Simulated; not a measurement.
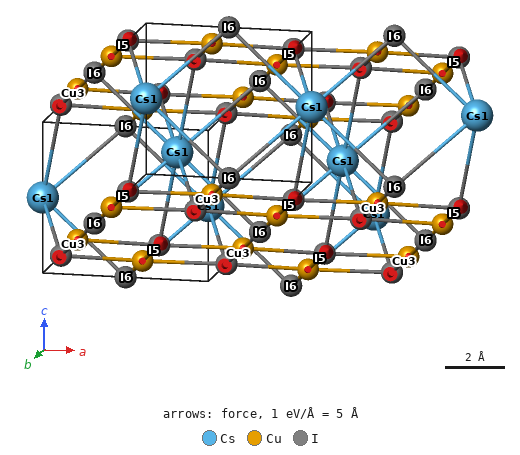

Starting geometry of crystalline CsCu$_{2}$I$_{3}$ (built on the SrCu2O3-65 type type) with the computed forces as red arrows. Style: ball-and-stick. Shown: the conventional cell (2 times the calculation's cell), repeated 2 × 1 × 1 with one cell outlined, from a free direction. Lengths and directions refer to the drawn axes.

Level of theory: DFT, r2SCAN+rVV10, plane waves, PAW.

Input
```yaml
crystal:
  lattice:
    - [2.9012438422, -7.8365170748, 0.0]
    - [2.9012438422, 7.8365170748, 0.0]
    - [0.0, 0.0, 5.285076067]
  atoms:
    - { symbol: Cs, position: [0.0, 0.0, 0.5] }
    - { symbol: Cu, position: [0.6642962131, 0.3357037869, 0.0] }
    - { symbol: Cu, position: [0.3357037869, 0.6642962131, 0.0] }
    - { symbol: I, position: [0.175610974, 0.824389026, 0.0] }
    - { symbol: I, position: [0.824389026, 0.175610974, 0.0] }
    - { symbol: I, position: [0.5, 0.5, 0.0] }
kpoints:
  mp_grid: { grid: [4, 4, 4] }
hamiltonian:
  xc: r2scan
  dispersion: rvv10
scf:
  occupations: { method: fermi_dirac, width: 0.03 }
relax:
  f_tol: 0.01
  cell: {}
  max_steps: 120
```

Command:
```bash
dft run input.yaml --threads 2 --pin off --max-ram 2211MiB --backend cpu --events-out ev --progress --plain --runs-dir out
```

What follows when this structure is relaxed?

It isn't relaxed: the largest force vector, on I atoms, is 0.13 eV/Å. Measured relative to the changing cell, the final displacements run against the starting forces (cosine between the two patterns −0.79). The largest moves relative to the cell, 0.030 Å, are those of I4 and I5. I5 goes along +b. Largest moves by element: I 0.030 Å, Cu 0.014 Å. Cs stays in place. The volume changes by −0.9 %, with a 5.802 → 6.041 Å (+4.1 %), b 15.673 → 15.739 Å (+0.4 %), c 5.285 → 5.012 Å (−5.2 %). Some distances before and after: Cu2–I4 2.907 → 3.029 Å, Cs1–I4 3.816 → 3.753 Å, Cu2–I5 2.509 → 2.504 Å. Bond angles that change, for instance: Cs1–I6–Cs1 95.3° → 100.6°, Cs1–I6–Cs1 84.7° → 79.4°, Cs1–I4–Cs1 87.7° → 83.8°. The space group stays Cmmm (No. 65). After 4 accepted moves (6 points after the start) the energy has fallen by 40.0 meV per cell of the calculation. Largest force component: 0.13 eV/Å at the start, 0.0039 eV/Å at the end. Pressure: 0.59 GPa at the start and −0.01 GPa at the end. The line search rejected the trial step at point 3 of the run, counted from 0. At 1 point the geometry stayed and the basis and grid were re-selected for the new cell (energy shift of 0.4 meV per cell of the calculation at most each time).

Run time: the r2SCAN+rVV10 relaxation behind this (6 atoms in its input) took 9.7 min (wall time) on 2 threads of Intel Xeon at 2.5 GHz (Skylake/Cascade Lake), with a peak memory of 1.8 GiB. The host was shared, and the program was a development build.
